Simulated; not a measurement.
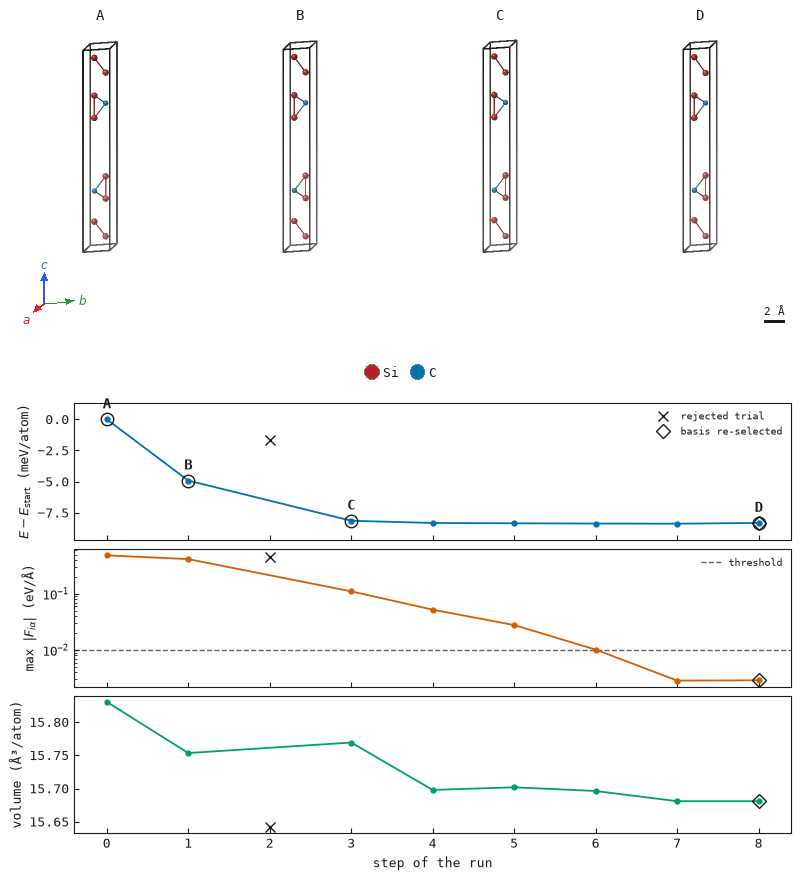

Frames of a relaxation of solid Si₄C (a generated structure, set up in P-3m1), marked on the history of the run. The picture is a ball-and-stick view of the cell of the calculation, seen slightly off an axis.

Computed with an electronic-structure code, DFT PBE, scalar-relativistic, plane waves, PAW.

The input:
```yaml
crystal:
  lattice:
    - [2.8912222911, 0.0, 0.0]
    - [-1.4456111455, 2.5038719521, 0.0]
    - [0.0, 0.0, 21.8675149849]
  atoms:
    - { symbol: Si, position: [0.3333333333, 0.6666666667, 0.8623268501] }
    - { symbol: Si, position: [0.3333333333, 0.6666666667, 0.0506173237] }
    - { symbol: Si, position: [0.3333333333, 0.6666666667, 0.237414607] }
    - { symbol: Si, position: [0.3333333333, 0.6666666667, 0.3483440882] }
    - { symbol: Si, position: [0.6666666667, 0.3333333333, 0.762585393] }
    - { symbol: Si, position: [0.6666666667, 0.3333333333, 0.9493826763] }
    - { symbol: Si, position: [0.6666666667, 0.3333333333, 0.1376731499] }
    - { symbol: Si, position: [0.6666666667, 0.3333333333, 0.6516559118] }
    - { symbol: C, position: [0.3333333333, 0.6666666667, 0.7107735589] }
    - { symbol: C, position: [0.6666666667, 0.3333333333, 0.2892264411] }
basis:
  ecutwfc: 420
kpoints:
  mp_grid: { grid: [12, 12, 2] }
hamiltonian:
  xc: pbe
scf:
  occupations: { method: gaussian, width: 0.1 }
output:
  forces: true
  stress: true
  eigenvalues: true
  write_density: true
  write_potential: true
  elf: true
  volumetric_format: npy
relax:
  adjacent_minimum: "off"
  f_tol: 0.01
  max_steps: 80
  cell: { stress_tol: 0.05 }
```

Run as
```bash
dft run input.yaml --threads 1 --pin off --max-ram 2560MiB --backend cpu --events-out ev --progress --plain --runs-dir out
```

Q: Describe the path.

A: The energy falls by 8.3 meV per atom in 6 accepted moves (8 points after the start). Largest force component: 0.48 eV/Å at the start, 0.0029 eV/Å at the end. Pressure: 0.03 GPa at the start and −0.01 GPa at the end. The line search rejected the trial step at point 2 of the run, counted from 0. The SCF was repeated once at an unchanged geometry on a basis and grid sized afresh for the cell, which shifted the energy by 0.1 meV per atom at most. The largest moves relative to the cell, 0.14 Å, are those of Si1 and Si7. Si7 goes along +c. Largest moves by element: Si 0.14 Å, C 0.05 Å. The volume changes by −0.9 %, with a = b 2.891 → 2.871 Å (−0.7 %), c 21.868 → 21.970 Å (+0.5 %). Some distances before and after: Si1–Si6 2.532 → 2.619 Å, Si3–C10 2.017 → 2.001 Å. Among the angles between lasting bonds that change: Si6–Si1–Si6 69.6° → 66.5°. The space group stays P-3m1 (No. 164). Energy changes below include the shifts from bases selected anew. From step 0 to 1: Si atoms move most (0.05 Å), volume −0.5 %, energy −4.9 meV per atom. From step 1 to 3: Si atoms move most (0.09 Å), volume +0.1 %, energy −3.2 meV per atom. From step 3 to 8: Si atoms move most (0.02 Å), volume −0.6 %, energy −0.2 meV per atom.

| step | E − E(0), meV/atom | largest force component, eV/Å | pressure, GPa | volume, Å³/atom | note |
| --- | --- | --- | --- | --- | --- |
| 0 | 0.00 | 0.4849 | 0.03 | 15.830 |  |
| 1 | -4.91 | 0.4162 | -0.09 | 15.753 |  |
| 2 | -1.64 | 0.4535 | 0.78 | 15.642 | rejected |
| 3 | -8.14 | 0.1110 | -0.19 | 15.769 |  |
| 4 | -8.32 | 0.0523 | 0.01 | 15.698 |  |
| 5 | -8.34 | 0.0279 | -0.01 | 15.702 |  |
| 6 | -8.36 | 0.0102 | -0.01 | 15.696 |  |
| 7 | -8.37 | 0.0029 | 0.00 | 15.681 |  |
| 8 | -8.31 | 0.0029 | -0.01 | 15.681 | same geometry, new basis |

The PBE cell relaxation behind this (10 atoms in its input) took 90 s of wall time on one thread of Intel Xeon Platinum 8488C (Sapphire Rapids), with a peak memory of 0.54 GiB. The host was shared, and the program was a development build.
